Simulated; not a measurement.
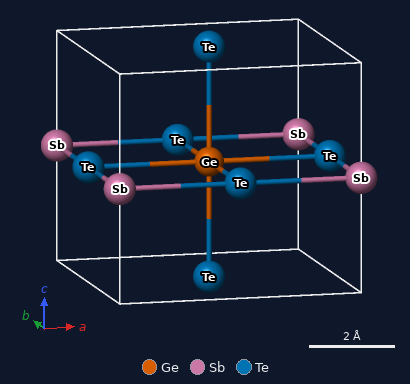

An orthographic ball-and-stick view of the structure, slightly off an axis. The frame is the simulation cell; atoms at its boundary are shown with their periodic copies.

```yaml
crystal:
  lattice:
    - [5.91816, 0.00000, 0.00000]
    - [0.00000, 5.91816, 0.00000]
    - [0.00000, 0.00000, 5.54324]
  atoms:
    - { symbol: Ge, position: [0.50000, 0.50000, 0.50000] }
    - { symbol: Sb, position: [0.00000, 0.00000, 0.50000] }
    - { symbol: Te, position: [0.00000, 0.50000, 0.50000] }
    - { symbol: Te, position: [0.50000, 0.00000, 0.50000] }
    - { symbol: Te, position: [0.50000, 0.50000, 0.00000] }
```

Run with DFT PBE, scalar-relativistic, plane waves, PAW and these settings: a plane-wave cutoff of 420 eV, k-point mesh 6×6×8, Gaussian smearing of 0.1 eV, no spin polarisation.

How are the electrons shared out in a Bader analysis?

Answer. Ge +0.36 e; Sb +0.40 e; Te -0.25 e.

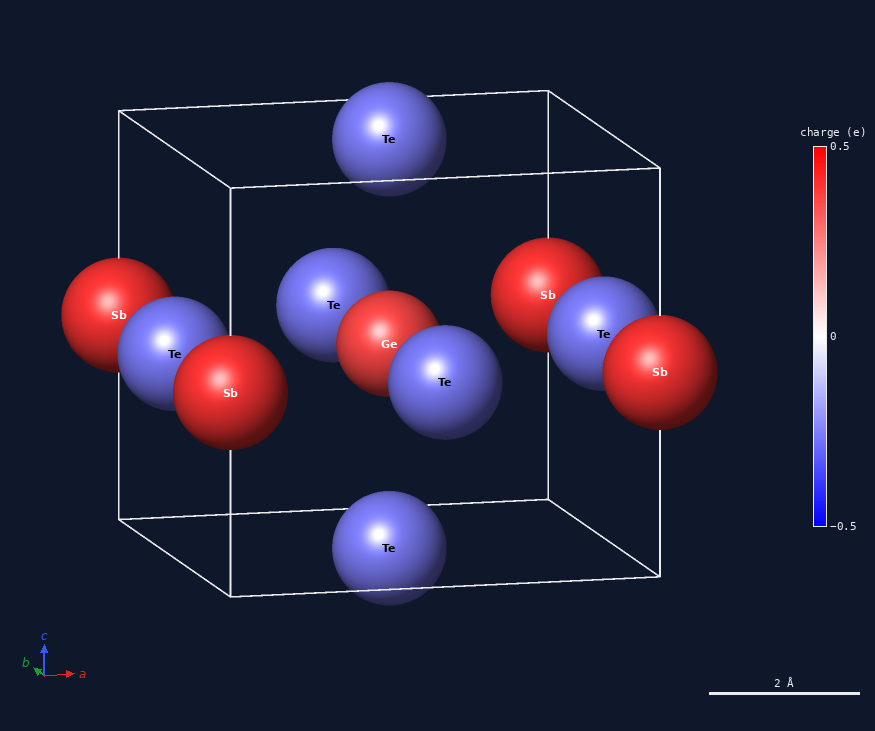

The atoms coloured by those charges.

The model was built from a random cell made by a generator, so it need not be a real form of the compound. Earlier steps of the study may have refined or changed the cell and positions. A calculation with the program used it as input.

The PBE single point behind this (5 atoms in its input) took 2.5 min of wall time on one thread of Intel Xeon Platinum 8259CL (Skylake/Cascade Lake), with a peak memory of 1 GiB. Command: `dft run input.yaml --threads 1 --pin off --max-ram 2560MiB --backend cpu --events-out ev --progress --plain --runs-dir out`. The host was shared with other jobs. The program was a development build.
